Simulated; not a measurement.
## Geometry relaxation of Gd5N (part 4 of 4)

Continued. System: Gd5N (slab, 6 atoms in the cell). Method: DFT PBE+U, scalar-relativistic, plane waves, PAW, Ueff = 6 eV on Gd f, spin-polarised; cutoff 420 eV, 9×9×1 k-mesh, Gaussian smearing of 0.1 eV, collinear spins. The input holds or restrains some coordinates. It belongs to a series of runs on one base structure; here: N put at a top Gd site.

Geometry of the input (Å; fractional positions):
```
3.6516  0.0000  0.0000
-1.8258  3.1624  0.0000
0.0000  0.0000  30.7057
Gd 0.3333  0.6667  0.2768
Gd 0.6667  0.3333  0.3721
Gd 0.3333  0.6667  0.4681
Gd 0.6667  0.3333  0.5641
Gd 0.3333  0.6667  0.6556
N  0.3333  0.6667  0.7429
```

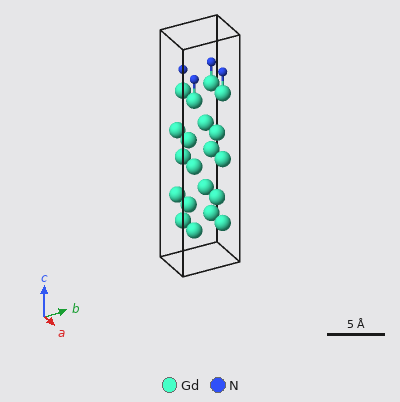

Figure 1. The geometry at step 3 of the log (ball-and-stick view of the 2 × 2 repeat of the cell, with the vacuum cut short, seen slightly off an axis).

What the program printed, continued:
```
relax step   6: F+E_penalty+E_count = -47040.10753544 eV  Δ(F+E_penalty+E_count) = -5.112e-4 eV  max|allowed force component| = 5.989e-3 eV/Å  Δτ_max = 0.0214 Å  (17 SCF iters, accepted)
WARN: The output density's exchange-correlation potential varies sharply where the density is thin. Do not read a vacuum level from v_tot or v_xc, or from such a field of the output density. On a cell that repeats whose density bears no net charge and no dipole along the vacuum's axis use v_es (v_loc + v_h of the components); under efield.dipole_correction with no amplitude use v_es + v_field, which holds any external_charges[].barrier, or the levels of the report's work_function block, which leave it out; under a non-zero efield.amplitude the vacuum is tilted and has no level; on a cell that repeats and bears such a dipole with no correction it is tilted too, and efield.dipole_correction with no amplitude gives each side of its ramp a level where efield: is served; in a cell that repeats whose density bears a net charge (total_charge, or a fill off its count) it is curved and has none; of a slab under crystal.periodic whose density bears no net charge use v_es, which has a level on each side, short of where the two are joined; of another it falls or rises all the way out and has none; of a slab beside external_charges read slab_vacuum_level instead, which it has where they leave it neutral. The grid or the basis barely resolves most such structure, and the values can differ between equally converged runs; as a rule a tighter scf.convergence.dr2_threshold does not remove it. Where the density itself ripples (under the LDA too) a higher basis.ecutwfc lessens it. The files hold the spikes' plane waves up to the density's cutoff. Files: v_tot_of_output_density and the like, and their columns of v_z.tsv (output.write_potential); v_xc_of_output_density and the like, and their columns of v_comp_z.tsv (output.write_potential_components). Measured: with its Gaussian average of σ = 0.25 Å subtracted twice, the exchange-correlation potential is over 0.1 eV at 259 of the grid points where the equally averaged density (valence and model cores) is under 1e-3 e/Å³, and 0.562 eV at the most among them, at an averaged density of 2.3e-7 e/Å³. The input density's (outcome.potential() and, of a run that writes arrays, v_tot and v_xc) is over 0.1 eV, so measured, at 130 points of its own thin density, 0.369 eV at the most. See output.write_potential in the manual, Limitations
SCF converged after 17 iterations
Stability not checked: this state was not tested for a lower state beside it, because the mixer in use, unlike msr1, does not test its closes by its own steps (another_mixer; see scf.mixing.algorithm and scf.lower_state_search)
Magnetization: 40.3831 μB (67.6916 up, 27.3084 down)
Absolute magnetization: 40.3880 μB (∫|ρ↑−ρ↓|, with the PAW one-centre terms)
Spin contamination: 0.0687 ħ² per cell (⟨S²⟩ above its minimum at these occupations)
Per-site moments (μB) at R_I (Å): [(7.640401226870542, 1.4877817868512453), (7.482093856811635, 1.4877817868512453), (7.465469937540239, 1.483708909777823), (7.390695035253106, 1.483708909777823), (6.8275956990182465, 0.8423983904467812), (1.125894305468886, 0.8423983904467812)]
Free energy (F): -47040.107535 eV
Harris-Foulkes:  -47040.107535 eV  (|F-HF|=2.48e-8)
Internal energy: -47040.054313 eV  (E = F + TS)
E sigma→0 (E₀):  -47040.080924 eV
Entropy (-TS):   -0.053222 eV (-8.870 meV/atom)
Fermi energy:    3.011695 eV
Dipole field:    D = -0.130118 V/Å  (p = -0.254968 e·Å, saw-weighted, corrected)
Work function:   Φ+ = 7.5308 eV   Φ− = 3.5354 eV
Levels:          The Fermi level and band energies are counted from a zero that moves with the ramp; work functions are not
--- Per-component energies (eV) ---
  E_band       = -1138.824800
  E_kinetic    = 2141.640321
  E_local      = -101233.088144  (includes V_loc(G=0)·N_el)
  E_nonlocal   = 1474.876278
  E_hartree    = 49227.866596
  E_xc         = -1224.593490
  E_vxc        = -1338.052687  (∫ρ·V_xc dr)
  E_hubbard    = 0.178832  (on-site DFT+U / exact-exchange correction)
  E_vhub       = -104.707732  (the Hubbard potential's part of the band-sum identity)
  E_paw        = -32363.405695  (= ΣΔE_a)
  E_vpaw       = -524.537148  (= ΣTr[D̂ρ^β])
  E_aug_tail   = 0.000082  (compensation charges beyond the density's cutoff)
  E_efield     = 0.016588  (sawtooth field / dipole correction)
  E_vefield    = -10.686469  (∫n·V_field dr)
  E_ewald      = 34936.454319
  E_smearing   = -0.053222  (= −TS)
  E_closure    = 0.000000  (closes the sum)
  Σ components = -47040.107535   (vs F -47040.107535, Δ=0.00e0)
--- Forces (eV/Å), atoms counted from 1 ---
  atom   1  Gd     0.00000000    -0.00000000     0.21761605
  atom   2  Gd    -0.00000000     0.00000000    -0.21955763
  atom   3  Gd     0.00000000    -0.00000000     0.00287588
  atom   4  Gd    -0.00000000     0.00000000     0.00331144
  atom   5  Gd     0.00000000    -0.00000000     0.00180390
  atom   6  N      0.00000000     0.00000000    -0.00598872
  max |Σ_I F_I| component: 6.09e-5 eV/Å
--- Band table (eV; the first three rows and the last of 24) ---
  k-point 0 ↑: bands = ["-42.9957", "-42.6211", "-42.5995", "-42.5629", "-41.8967", "-20.5056", "-20.2005", "-20.0763", "-20.0763", "-19.9871", "-19.7554", "-19.7447", "-19.7447", "-19.7125", "-19.7125", "-19.6657", "-19.6657", "-19.5428", "-19.1324", "-19.1324", "-9.6443", "-5.7451", "-5.7276", "-5.6999", "-5.6999", "-5.6852", "-5.6852", "-5.6016", "-5.3927", "-5.3752", "-5.3666", "-5.3553", "-5.3354", "-5.3354", "-5.3226", "-5.3226", "-5.3222", "-5.3116", "-5.3116", "-5.2957", "-5.2957", "-5.2922", "-5.2592", "-5.2592", "-5.2566", "-5.2428", "-5.2428", "-5.2375", "-5.2127", "-4.6865", "-4.5490", "-4.5431", "-4.5431", "-4.4894", "-4.4894", "-4.4798", "-1.8947", "-1.2973", "-0.5295", "0.1319", "0.5047", "1.2267", "1.9494", "1.9494", "2.8601", "3.3830", "3.5400", "3.9913", "4.0306", "4.0306", "4.0973", "4.0973", "4.2654", "4.2654", "4.3671", "4.5161", "4.5161", "4.9003", "4.9003", "5.6422", "5.6422", "6.2795", "6.2795", "6.3532"]
  k-point 1 ↑: bands = ["-42.9918", "-42.6167", "-42.5952", "-42.5599", "-41.8927", "-20.4937", "-20.1884", "-20.1316", "-20.0892", "-19.9860", "-19.8038", "-19.7877", "-19.7598", "-19.7330", "-19.7260", "-19.7112", "-19.6753", "-19.5383", "-19.1881", "-19.1453", "-9.6227", "-5.7399", "-5.7186", "-5.7009", "-5.6959", "-5.6912", "-5.6863", "-5.6119", "-5.3827", "-5.3667", "-5.3586", "-5.3497", "-5.3363", "-5.3314", "-5.3258", "-5.3201", "-5.3165", "-5.3123", "-5.3083", "-5.3012", "-5.2966", "-5.2874", "-5.2675", "-5.2632", "-5.2589", "-5.2492", "-5.2490", "-5.2421", "-5.2226", "-4.6759", "-4.5603", "-4.5444", "-4.5389", "-4.4966", "-4.4906", "-4.4725", "-1.6200", "-1.0352", "-0.2722", "0.4036", "0.7572", "1.2698", "1.7552", "1.9157", "2.8250", "3.1150", "3.3875", "3.6379", "3.7904", "3.8990", "4.1240", "4.2631", "4.3265", "4.3524", "4.4993", "4.5065", "4.7066", "4.7395", "5.1247", "5.3969", "5.4968", "6.1409", "6.1872", "6.5517"]
  k-point 2 ↑: bands = ["-42.9818", "-42.6053", "-42.5841", "-42.5525", "-41.8824", "-20.4652", "-20.2783", "-20.1441", "-20.1219", "-20.0173", "-19.9246", "-19.9065", "-19.8219", "-19.7976", "-19.7592", "-19.7392", "-19.7007", "-19.5305", "-19.3252", "-19.1780", "-9.5673", "-5.7302", "-5.7083", "-5.6999", "-5.6925", "-5.6920", "-5.6842", "-5.6357", "-5.3612", "-5.3527", "-5.3437", "-5.3359", "-5.3323", "-5.3273", "-5.3231", "-5.3171", "-5.3144", "-5.3116", "-5.3039", "-5.2984", "-5.2972", "-5.2893", "-5.2803", "-5.2742", "-5.2690", "-5.2645", "-5.2560", "-5.2543", "-5.2359", "-4.6490", "-4.5881", "-4.5484", "-4.5284", "-4.5125", "-4.4931", "-4.4548", "-0.8837", "-0.3607", "0.3435", "1.0190", "1.1111", "1.3756", "1.5655", "1.8324", "2.5100", "2.6145", "3.0367", "3.1009", "3.3013", "3.6360", "3.8707", "4.0857", "4.3458", "4.6116", "4.7740", "4.7866", "5.1178", "5.2641", "5.2982", "5.5166", "5.9020", "6.1110", "6.2670", "6.8843"]
  k-point 11 ↓: bands = ["-39.6573", "-39.3455", "-39.3398", "-39.3029", "-38.6461", "-17.9376", "-17.9214", "-17.8896", "-17.7445", "-17.7268", "-17.7234", "-17.6517", "-17.6235", "-17.5404", "-17.5054", "-17.3800", "-17.3760", "-17.1496", "-17.0910", "-17.0675", "-7.1696", "2.3484", "2.4454", "2.6248", "2.7715", "2.9068", "3.0113", "3.0419", "3.0684", "3.2975", "3.3184", "3.6172", "4.2613", "4.2617", "4.3412", "4.4181", "4.4751", "4.6104", "5.4886", "5.5535", "5.5560", "5.5958", "5.6346", "5.6886", "5.7512", "5.7716", "5.7741", "5.7836", "5.8434", "5.8575", "5.8858", "5.9090", "5.9699", "5.9843", "6.0119", "6.0573", "6.0799", "6.1018", "6.1087", "6.1147", "6.1172", "6.1200", "6.1215", "6.1232", "6.1437", "6.1514", "6.1600", "6.2993", "6.4576", "6.5373", "6.7013", "6.7811", "6.8173", "6.8510", "7.0137", "7.1417", "7.2060", "7.5634", "7.7031", "8.6949", "8.7179", "8.7324", "8.8778", "9.1729"]
Occupation matrices written to [file]
--- Relaxed structure (6 steps of the walk, 6 accepted, 0 SCFs on fresh bases) ---
  F+E_penalty+E_count = -47040.10753544 eV   max|allowed force component| = 5.989e-3 eV/Å
  atoms:
    - { symbol: Gd, position: [0.3333333333333333, 0.6666666666666666, 0.2768216393] }
    - { symbol: Gd, position: [0.6666666666666666, 0.3333333333333333, 0.3721271938] }
    - { symbol: Gd, position: [0.3333333333333333, 0.6666666666666666, 0.46784782037362077] }
    - { symbol: Gd, position: [0.6666666666666666, 0.3333333333333333, 0.5627567806918232] }
    - { symbol: Gd, position: [0.3333333333333333, 0.6666666666666666, 0.6603013331271529] }
    - { symbol: N, position: [0.3333333333333333, 0.6666666666666666, 0.7268094553047619] }
--- Löwdin populations: 6 sites ---
  site symbol       q [e]    m [muB]
     0     Gd     17.9214     8.1594
     1     Gd     17.9654     7.7414
     2     Gd     17.9686     7.7420
     3     Gd     17.9716     7.6184
     4     Gd     17.7400     7.5477
     5      N      5.1547     1.4614
  spilling = 0.002929 (of n_electrons = 95.000000)
```

File populations.tsv:
```
# site	symbol	l	j	q_up	q_dn
# orbitals = lowdin
# n_electrons = 95.000000
# spilling = 0.002929
# projection_atom_Gd: [Kr 4d10] 4f7 5s2 5p6 5d1 6s2
# projection_atom_N: [He] 2s2 2p3
0	Gd	0_5S	-	0.986694	0.987353
0	Gd	0_6S	-	0.507349	0.387736
0	Gd	1_5P	-	2.989271	2.974773
0	Gd	2_5D	-	1.558832	0.527186
0	Gd	3_4F	-	6.998261	0.003980
1	Gd	0_5S	-	0.982434	0.983805
1	Gd	0_6S	-	0.418351	0.382839
1	Gd	1_5P	-	2.988921	2.969062
1	Gd	2_5D	-	1.465819	0.771115
1	Gd	3_4F	-	6.997870	0.005145
2	Gd	0_5S	-	0.982038	0.983727
2	Gd	0_6S	-	0.417038	0.377294
2	Gd	1_5P	-	2.987857	2.969437
2	Gd	2_5D	-	1.470537	0.777512
2	Gd	3_4F	-	6.997824	0.005348
3	Gd	0_5S	-	0.982000	0.983650
3	Gd	0_6S	-	0.420186	0.382664
3	Gd	1_5P	-	2.986270	2.971273
3	Gd	2_5D	-	1.408628	0.832691
3	Gd	3_4F	-	6.997896	0.006325
4	Gd	0_5S	-	0.984094	0.983655
4	Gd	0_6S	-	0.356211	0.324630
4	Gd	1_5P	-	2.978361	2.944973
4	Gd	2_5D	-	1.329461	0.814725
4	Gd	3_4F	-	6.995706	0.028174
5	N	0_2S	-	0.909787	0.885943
5	N	1_2P	-	2.398280	0.960708
```

Trajectory as extended XYZ (Å, eV, eV/Å), 6 frames, from step=1 to step=6:
```
6
Lattice="3.6516 0.0000 0.0000 -1.8258 3.1624 0.0000 0.0000 0.0000 30.7057" Properties=species:S:1:pos:R:3:forces:R:3 step=1 energy=-47039.28492
Gd    0.0000    2.1082    8.5000    0.0000   0.0000   0.2131
Gd    1.8258    1.0541   11.4264    0.0000   0.0000  -0.1974
Gd    0.0000    2.1082   14.3733    0.0000   0.0000  -0.0175
Gd    1.8258    1.0541   17.3218    0.0000   0.0000  -0.1398
Gd    0.0000    2.1082   20.1298    0.0000   0.0000   1.6112
N     0.0000    2.1082   22.8098    0.0000   0.0000  -1.4707
6
Lattice="3.6516 0.0000 0.0000 -1.8258 3.1624 0.0000 0.0000 0.0000 30.7057" Properties=species:S:1:pos:R:3:forces:R:3 step=2 energy=-47039.86355
Gd    0.0000    2.1082    8.5000    0.0000   0.0000   0.2128
Gd    1.8258    1.0541   11.4264    0.0000   0.0000  -0.1979
Gd    0.0000    2.1082   14.3742    0.0000   0.0000   0.0288
Gd    1.8258    1.0541   17.3392    0.0000   0.0000   0.0223
Gd    0.0000    2.1082   20.2999    0.0000   0.0000   1.4325
N     0.0000    2.1082   22.6149    0.0000   0.0000  -1.5003
6
Lattice="3.6516 0.0000 0.0000 -1.8258 3.1624 0.0000 0.0000 0.0000 30.7057" Properties=species:S:1:pos:R:3:forces:R:3 step=3 energy=-47040.06052
Gd    0.0000    2.1082    8.5000    0.0000   0.0000   0.2151
Gd    1.8258    1.0541   11.4264    0.0000   0.0000  -0.1858
Gd    0.0000    2.1082   14.3826    0.0000   0.0000   0.1156
Gd    1.8258    1.0541   17.3611    0.0000   0.0000  -0.0037
Gd    0.0000    2.1082   20.4609    0.0000   0.0000  -0.9182
N     0.0000    2.1082   22.4205    0.0000   0.0000   0.7758
6
Lattice="3.6516 0.0000 0.0000 -1.8258 3.1624 0.0000 0.0000 0.0000 30.7057" Properties=species:S:1:pos:R:3:forces:R:3 step=4 energy=-47040.10698
Gd    0.0000    2.1082    8.5000    0.0000   0.0000   0.2214
Gd    1.8258    1.0541   11.4264    0.0000   0.0000  -0.1931
Gd    0.0000    2.1082   14.3870    0.0000   0.0000  -0.0442
Gd    1.8258    1.0541   17.2902    0.0000   0.0000  -0.0028
Gd    0.0000    2.1082   20.2708    0.0000   0.0000   0.0046
N     0.0000    2.1082   22.3099    0.0000   0.0000   0.0153
6
Lattice="3.6516 0.0000 0.0000 -1.8258 3.1624 0.0000 0.0000 0.0000 30.7057" Properties=species:S:1:pos:R:3:forces:R:3 step=5 energy=-47040.10702
Gd    0.0000    2.1082    8.5000    0.0000   0.0000   0.2206
Gd    1.8258    1.0541   11.4264    0.0000   0.0000  -0.1917
Gd    0.0000    2.1082   14.3870    0.0000   0.0000  -0.0437
Gd    1.8258    1.0541   17.2902    0.0000   0.0000  -0.0057
Gd    0.0000    2.1082   20.2708    0.0000   0.0000   0.0005
N     0.0000    2.1082   22.3099    0.0000   0.0000   0.0200
6
Lattice="3.6516 0.0000 0.0000 -1.8258 3.1624 0.0000 0.0000 0.0000 30.7057" Properties=species:S:1:pos:R:3:forces:R:3 step=6 energy=-47040.10754
Gd    0.0000    2.1082    8.5000    0.0000   0.0000   0.2176
Gd    1.8258    1.0541   11.4264    0.0000   0.0000  -0.2196
Gd    0.0000    2.1082   14.3656    0.0000   0.0000   0.0029
Gd    1.8258    1.0541   17.2798    0.0000   0.0000   0.0033
Gd    0.0000    2.1082   20.2750    0.0000   0.0000   0.0018
N     0.0000    2.1082   22.3172    0.0000   0.0000  -0.0060
```

Summary:

| quantity | value |
| --- | --- |
| outcome | converged under the restraints of the input |
| electrons treated | 95 |
| free energy | −47040.1075 eV |
| work function, top face | 7.53 eV |
| work function, bottom face | 3.54 eV |
| Fermi energy | 3.012 eV |
| gap on the k-point mesh | none (metallic) |
| net moment of the cell | 40.38 μB |
| integrated absolute moment | 40.39 μB |
| final volume | 354.58 Å³ |
| work function (upper face) | 7.53 eV |
| largest force (length of the vector) at the end, held atoms and coordinates included | 0.220 eV/Å |
| hardware | 4 threads of Arm Neoverse V2, 24 GiB of memory available, shared host |
| wall time | 4.7 min (CPU time 18 min) |
| peak memory | 1.4 GiB |

The electronic state found may not be the lowest one. Notes on the run: the exchange-correlation potential is rough where the density is thin. DFT+U on an f shell has many self-consistent states, and spin–orbit coupling is left out here.
